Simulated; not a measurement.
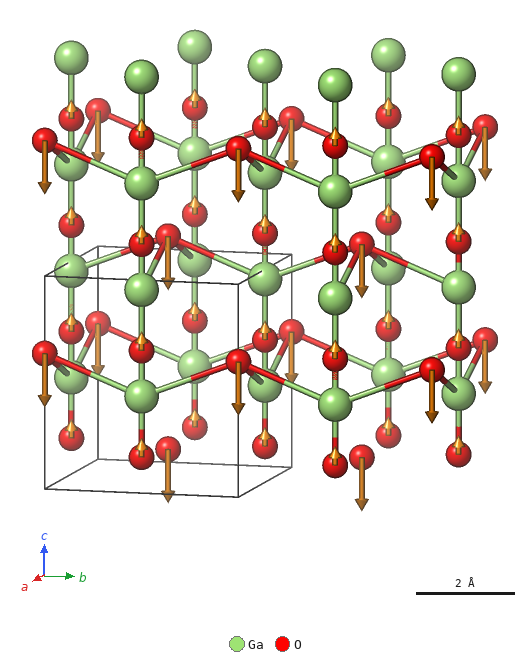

A relaxation of solid Ga$_{2}$O$_{3}$ (a generated structure, set up in I4mm) (coarse preliminary run). The starting structure is drawn; orange arrows show the displacements (the part carried along by the change of the cell is left out), at their true length.

A ball-and-stick model of the conventional cell (2 times the calculation's cell), repeated 1 × 2 × 2 with one cell outlined, seen slightly off an axis. Lengths and directions refer to the drawn axes.

Method: DFT PBE, scalar-relativistic, plane waves, PAW.

Input
```yaml
crystal:
  lattice:
    - [-2.05429597, 2.05429597, 2.20500215]
    - [2.05429597, -2.05429597, 2.20500215]
    - [2.05429597, 2.05429597, -2.20500215]
  atoms:
    - { symbol: Ga, position: [0.95441803, 0.45441803, 0.5] }
    - { symbol: Ga, position: [0.45441803, 0.95441803, 0.5] }
    - { symbol: O, position: [0.63617337, 0.63617337, 0.0] }
    - { symbol: O, position: [0.16897028, 0.66897028, 0.5] }
    - { symbol: O, position: [0.66897028, 0.16897028, 0.5] }
basis:
  ecutwfc: 420
kpoints:
  mp_grid: { grid: [6, 6, 6] }
hamiltonian:
  xc: pbe
scf:
  occupations: { method: gaussian, width: 0.1 }
  lower_state_search: "off"
output:
  forces: true
  stress: true
  eigenvalues: true
relax:
  adjacent_minimum: "off"
  f_tol: 0.04
  max_steps: 70
  cell: { stress_tol: 0.4 }
```

Run as
```bash
dft run input.yaml --threads 1 --pin off --max-ram 2560MiB --backend cpu --events-out ev --progress --plain --runs-dir out
```

### Which element moves most?

Oxygen: up to 1.12 Å, against 0.16 Å for gallium.

### Describe the change and its energy.

Over 17 accepted moves (20 points after the start) the energy falls by 24019 meV per atom. The largest force component goes from 170 to 0.0013 eV/Å. Pressure: 941.53 GPa at the start and 0.04 GPa at the end. The SCF was repeated 3 times at an unchanged geometry on a basis and grid sized afresh for the cell, which shifted the energy by 844 meV per atom at most. The atom that moves furthest relative to the cell is O3 (1.12 Å along −c). By element the largest moves are O 1.12 Å, Ga 0.16 Å. The drawn cell changes as follows: a = b 4.109 → 4.337 Å (+5.6 %), c 4.410 → 7.033 Å (+59.5 %); the volume changes by +77.7 %. Some distances before and after: Ga1–Ga2 2.205 → 3.516 Å, Ga1–O4 0.946 → 1.758 Å, Ga1–O5 1.259 → 1.758 Å, Ga1–O3 2.205 → 2.169 Å. Near contacts open: Ga1–Ga2 (2.21 → 3.52 Å). Among the angles between lasting bonds that change: O3–Ga1–O3 137.4° → 180.0°, Ga1–O3–Ga1 137.4° → 180.0°, O3–Ga1–O5 111.3° → 90.0°. The space group (tolerance 0.01 Å) goes from I4mm (No. 107) to I4/mmm (No. 139).

Cost: the PBE cell relaxation behind this (5 atoms in its input) took 2.6 min on one thread of Intel Xeon Platinum 8259CL (Skylake/Cascade Lake), with a peak memory of 0.44 GiB. The host was shared with other jobs. The program was a development build.
